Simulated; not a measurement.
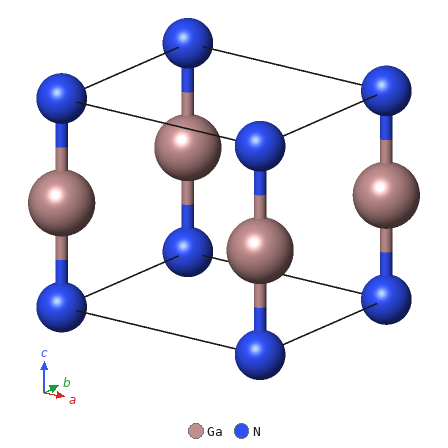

System: GaN, space group P6/mmm (No. 191) (cell built by us, not taken from a database). The picture shows the conventional cell.

Structure:
```
Ga N
1.0
     5.23038    0.00000    0.00000
    -2.61519    4.52964    0.00000
     0.00000    0.00000    3.39010
Ga N
1 1
Direct
  0.00000 0.00000 0.50000
  0.00000 0.00000 0.00000
```

Method: plane-wave DFT, no spin polarisation; energies at scaled volumes of the given cell, shape and fractions fixed, counted from the fit's minimum, third-order Birch-Murnaghan fit. Level: PBE.

```json
{"setting": "k mesh", "value": "6×6×8"}
{"setting": "occupations", "value": "Fermi–Dirac"}
{"setting": "smearing width", "value": "0.05 eV"}
{"setting": "potentials", "value": "built-in PAW"}
{"setting": "wave cutoff", "value": "420 eV"}
{"setting": "density cutoff", "value": "1680 eV"}
```

Predict the energy against volume. The volume takes the values 37.75, 38.55, 39.36, 40.16, 40.96, 41.77, 42.57 Å³/atom.

A third-order Birch–Murnaghan fit gives V0 = 40.17 Å³/atom, B0 = 46.5 GPa and B′ = 4.1. The energy is 23.43 meV/atom at volume 37.75 Å³/atom and 18.87 meV/atom at 42.57 Å³/atom; the lowest computed point is at volume 40.16 Å³/atom (−0.01 meV/atom), in a single well.

```csv
volume (Å³/atom),energy (meV/atom)
37.75,23.43
38.55,10.08
39.36,2.47
40.16,-0.01
40.96,2.20
41.77,8.66
42.57,18.87
```

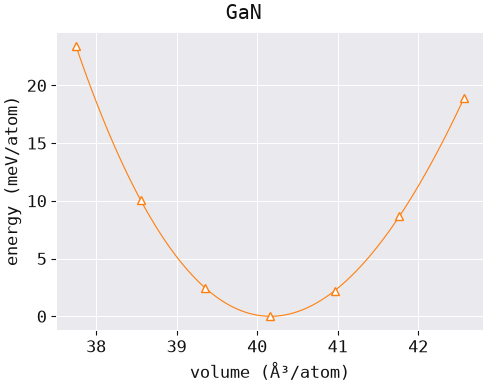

Limits of the calculation: the atomic fractions, and in a volume scan the shape, are frozen while scaling, which makes layered, chain and framework solids too stiff.

Timing: a run of the PBE equation of state behind this (2 atoms in its input) took 11 s of wall time on one thread of Intel Xeon at 2.3 GHz. The host was shared, and the program was a development build.
